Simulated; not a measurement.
## Run report: HfTe₂, single-point calculation

HfTe₂ (P-3m1, 3 atoms in the cell), set up with DFT, b3pw, plane waves, PAW.

The structure was built on a prototype by a generator. The geometry comes from this level: r2scan-rvv10.

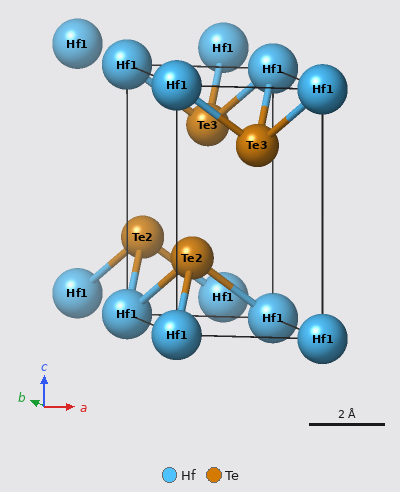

The structure as given in the input (ball-and-stick view of the cell of the calculation, repeated 1 × 2 × 1, seen slightly off an axis; atoms are numbered from 1 in the order of the input). Near neighbours in the crystal (not all of them lie inside the picture): Hf has 6 Te at 2.88 Å; Te has 3 Hf at 2.88 Å.

### Input
```yaml
crystal:
  lattice:
    - [3.974306541, 0.0, 0.0]
    - [-1.9871532705, 3.4418504269, 0.0]
    - [0.0, 0.0, 6.760078135]
  atoms:
    - { symbol: Hf, position: [0.0, 0.0, 0.0] }
    - { symbol: Te, position: [0.3333333333, 0.6666666667, 0.2580955092] }
    - { symbol: Te, position: [0.6666666667, 0.3333333333, 0.7419044908] }
kpoints:
  mp_grid: { grid: [6, 6, 4] }
hamiltonian:
  xc: b3pw
scf:
  occupations: { method: fermi_dirac, width: 0.02 }
  n_extra_bands: 4
output:
  forces: true
  stress: true
  eigenvalues: true
```

Hardware: 4 threads of Arm Neoverse V2, 24 GiB of memory available, shared host.

Launched with:
```bash
dft run input.yaml --threads 4 --pin off --max-ram 3686MiB --backend cpu --events-out ev --progress --plain --runs-dir out
```

### What the program printed
```
Error: YAML parse error: error: line 13 column 7: hamiltonian.xc: unknown variant `b3pw`, expected one of `lda`, `lda-pw`, `pw92`, `pbe`, `pbesol`, `rpbe`, `revpbe`, `blyp`, `pbe0`, `revpbe0`, `b3lyp`, `b3lyp5`, `hse06`, `wpbeh`, `hiss`, `lc_wpbe`, `cam_b3lyp`, `hf`, `r2scan`, `r2scanh`, `r2scan0`, `r2scan50`
  --> <input>:13:7
   |
11 |   mp_grid: { grid: [6, 6, 4] }
12 | hamiltonian:
13 |   xc: b3pw
   |       ^ hamiltonian.xc: unknown variant `b3pw`, expected one of `lda`, `lda-pw`, `pw92`, `pbe`, `pbesol`, `rpbe`, `revpbe`, `blyp`, `pbe0`, `revpbe0`, `b3lyp`, `b3lyp5`, `hse06`, `wpbeh`, `hiss`, `lc_wpbe`, `cam_b3lyp`, `hf`, `r2scan`, `r2scanh`, `r2scan0`, `r2scan50`
14 | scf:
15 |   occupations: { method: fermi_dirac, width: 0.02 }
   |
```

### Outcome

- outcome: refused by the program
- space group (tolerance 0.01 Å): P-3m1 (164)

Some settings of this run were drawn to be unusual or wrong. The program refused the input: “YAML parse error: error: line 13 column 7: hamiltonian.xc: unknown variant `b3pw`, expected one of `lda`, `lda-pw`, `pw92`, `pbe`, `pbesol`, `rpbe`, `revpbe`, `blyp`, `pbe0`, `revpbe0`, `b3lyp`, `b3lyp5`, `hse06`, `wpbeh`, `hiss`, `lc_wpbe`, `cam_b3lyp`, `hf`, `r2scan`, `r2scanh`, `r2scan0`, `r2scan50` --> …”

Run time: the run behind this (3 atoms in its input) lasted 0.01 s of wall time on 4 threads of Arm Neoverse V2. The machine was shared with other jobs. The program was a development build.
